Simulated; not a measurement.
The input:

```
crystal:
  lattice:
    - [-3.504381, 3.991169, 3.370146]
    - [3.504381, -3.991169, 3.370146]
    - [3.504381, 3.991169, -3.370146]
  atoms:
    - { symbol: Sr, position: [0.0, 0.0, 0.0] }
    - { symbol: Sn, position: [0.5, 0.0, 0.5] }
    - { symbol: Ag, position: [0.2041, 0.5, 0.7041] }
    - { symbol: Ag, position: [0.7959, 0.5, 0.2959] }
    - { symbol: S, position: [0.5335, 0.3959, 0.5262] }
    - { symbol: S, position: [0.8697, 0.0073, 0.4738] }
    - { symbol: S, position: [0.4665, 0.9927, 0.8624] }
    - { symbol: S, position: [0.1303, 0.6041, 0.1376] }
  symmetry: { tolerance: 0.0003 }
kpoints:
  mp_grid: { grid: [5, 5, 5], shift: [0, 0, 0] }
  band_path:
    path:
      - [0.0, 0.0, 0.0]
      - [0.5, -0.5, 0.5]
      - [0.57174685, -0.42825315, 0.42825315]
      - [0.42825315, 0.42825315, -0.42825315]
      - [0.0, 0.0, 0.0]
      - [-0.44273581, 0.44273581, 0.44273581]
      - [0.44273581, -0.44273581, 0.55726419]
      - [0.5, -0.5, 0.5]
      - [0.0, 0.0, 0.0]
      - [0.5, 0.0, 0.0]
      - [0.25, 0.25, 0.25]
    npoints: 6
magnetization:
  spin_polarized: false
scf:
  occupations: { method: fermi_dirac }
  lower_state_search: "off"
  max_iter: 200
hamiltonian:
  pseudopotentials: { kind: paw }
  xc: pbe
basis:
  ecutwfc: 420
  fft_grid_basis: typed
output:
  forces: true
  stress: true
  eigenvalues: true
  bader: true
  populations: true
  elf: true
  write_potential: true
  volumetric_format: npy
  dos:
    e_range: [-12, 8]
    de: 0.05
    projected: { site_lists: { Ag: [Ag], S: [S], Sn: [Sn], Sr: [Sr] } }
checkpoint:
  read: saved_state
```

What will the density of states look like?

There is a gap; over the k points computed it is 0.40 eV. By projected weight, the top eV of the valence band is S 3p (60 %) and Ag 4d (30 %); the bottom eV of the conduction band is S 3p (40 %), Sn 5s (25 %) and Ag 5s (15 %). The upper group of valence states starts about 6.2 eV under the valence-band top (which lies at −0.2 eV on this axis), with a gap beneath it; it holds about 42 electrons a cell. Over the range shown, the centre of the Ag 4d weight lies 4.2 eV below the Fermi level, and the shell is essentially full.

The structure was built from a prototype or by substitution, so it need not be a known phase. The atoms aren't at rest in this cell (largest force 0.9 eV/Å), so the relaxed material can differ.

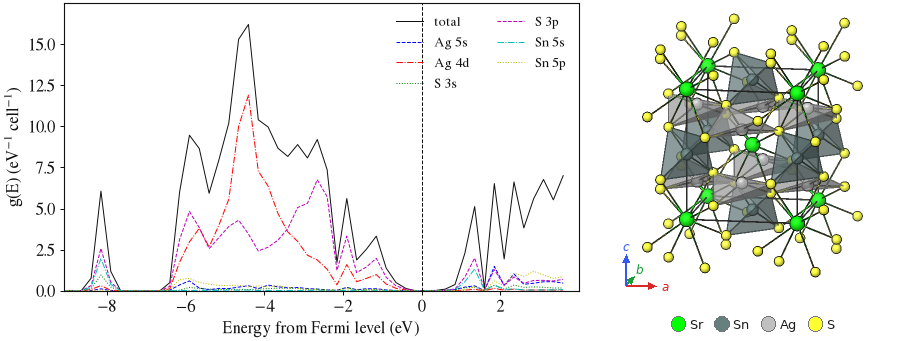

Density of states, beside the structure. Energies are counted from the Fermi level. The partial curves are projected on Löwdin-orthogonalised atomic shells; they sum to less than the total at higher energies, where shells without a projector contribute.

The run behind this (8 atoms in its input) took 96 s (wall time) on one thread (processor not recorded). The program was a development build.
